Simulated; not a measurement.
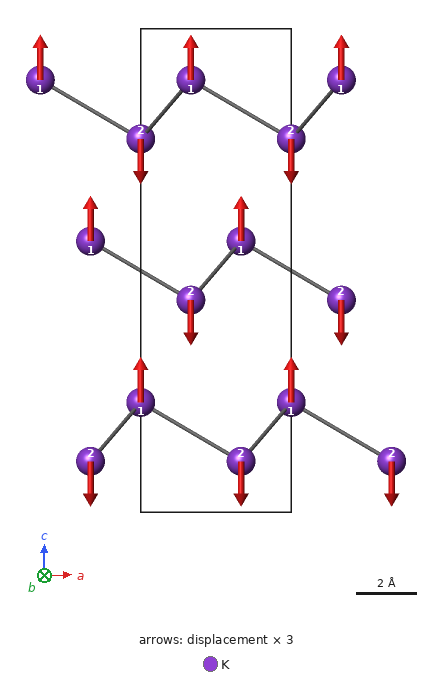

This is a relaxation of a crystal of K (built on the grey arsenic (A7)_166 type). The starting structure is drawn; red arrows show the displacements (the part carried along by the change of the cell is left out), 3 times their true length.

A ball-and-stick model of the conventional cell (3 times the calculation's cell), seen along the b axis. Lengths and directions refer to the drawn axes.

Case: grey arsenic (A7) type (R-3m, No. 166).

Computed with an electronic-structure code, DFT PBEsol, scalar-relativistic, plane waves, PAW.

The input:
```yaml
crystal:
  lattice:
    - [2.9202873343, 1.6860286786, 5.4153227392]
    - [-2.9202873343, 1.6860286786, 5.4153227392]
    - [0.0, -3.3720573571, 5.4153227392]
  atoms:
    - { symbol: K, position: [0.22754, 0.22754, 0.22754] }
    - { symbol: K, position: [0.77246, 0.77246, 0.77246] }
basis:
  ecutwfc: 420
kpoints:
  mp_grid: { grid: [12, 12, 12] }
hamiltonian:
  xc: pbesol
scf:
  occupations: { method: gaussian, width: 0.1 }
output:
  forces: true
  stress: true
  eigenvalues: true
relax:
  adjacent_minimum: "off"
  f_tol: 0.01
  max_steps: 80
  cell: { stress_tol: 0.05 }
```

Question: What happened in the run?

Answer: The largest moves relative to the cell, 0.51 Å, are those of K1 and K2. K2 goes along −c. The drawn cell changes as follows: a = b 5.841 → 4.657 Å (−20.3 %), c 16.246 → 22.700 Å (+39.7 %); the volume changes by −11.2 %. Among the contacts that change: K1–K2 3.909 → 4.641 Å. The space group, which depends on the tolerance, stays R-3m (No. 166). After 16 accepted moves (18 points after the start) the energy has fallen by 0.331 eV per cell of the calculation. Largest force component: 0.32 eV/Å at the start, under 0.0001 eV/Å at the end. The pressure goes from 0.01 to 0.00 GPa. The SCF was repeated twice at an unchanged geometry on a basis and grid sized afresh for the cell, which shifted the energy by 19.1 meV per cell of the calculation at most. The run took of the order of 8 core-minutes on a shared host.
